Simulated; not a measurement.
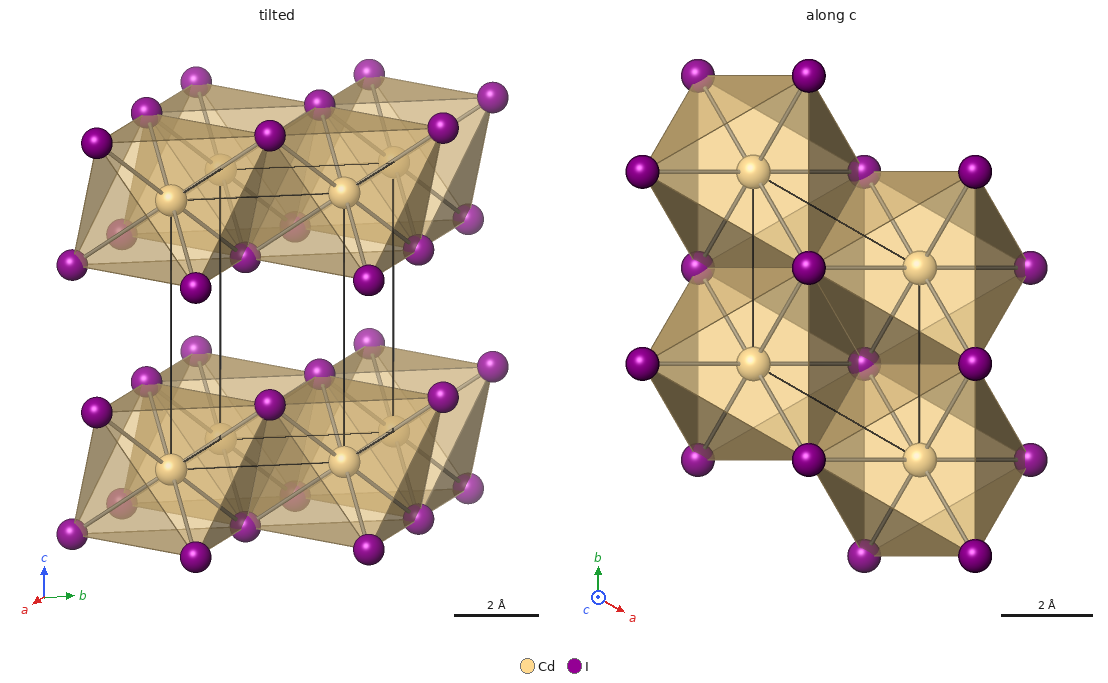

An orthographic polyhedral view of the structure, slightly off an axis and along the c axis. One conventional unit cell is framed, with atoms on its boundary repeated. A few atoms beyond the faces are included.

CdI$_{2}$, cadmium iodide (CdI₂, 1T) type, space group P-3m1 (No. 164), a = 4.247 Å, b = 4.247 Å, c = 6.519 Å, α = 90.00°, β = 90.00°, γ = 120.00°. The structure comes from a structure type filled with these elements by a generator (whether the compound takes this form wasn't checked). The cell was then strained or its atoms displaced on purpose. It was run through an electronic-structure code as a DFT input.

This one geometry was computed with an electronic-structure code (DFT, plane waves, PAW) at three levels of theory: r2SCAN, PBE and HSE06.

**How does the band gap change with the level of theory?**

PBE: a gap of 2.27 eV, indirect; r2SCAN: a gap of 2.71 eV, indirect; HSE06: a gap of 3.27 eV, indirect.

**Collect the results in a table.**

| level | cutoff (eV) | k-mesh of the run's cell | gap (eV) | pressure (GPa) |
| --- | --- | --- | --- | --- |
| r2SCAN | 500 | 12×12×4 | 2.71 | 2.0 |
| PBE | 420 | 12×12×4 | 2.27 | 2.7 |
| HSE06 | 420 | 6×6×4 | 3.27 | 1.9 |

Gaps are taken on the k-mesh, the band path or extra points of each run.

Wall-clock times with 3 atoms in the input: PBE single point, 3.8 s; r2SCAN single point, 8.1 s; HSE06 single point, 1.8 min. They ran on 4 threads (processor not recorded). The times give a sense of scale, and aren't a controlled comparison. The program was a development build.
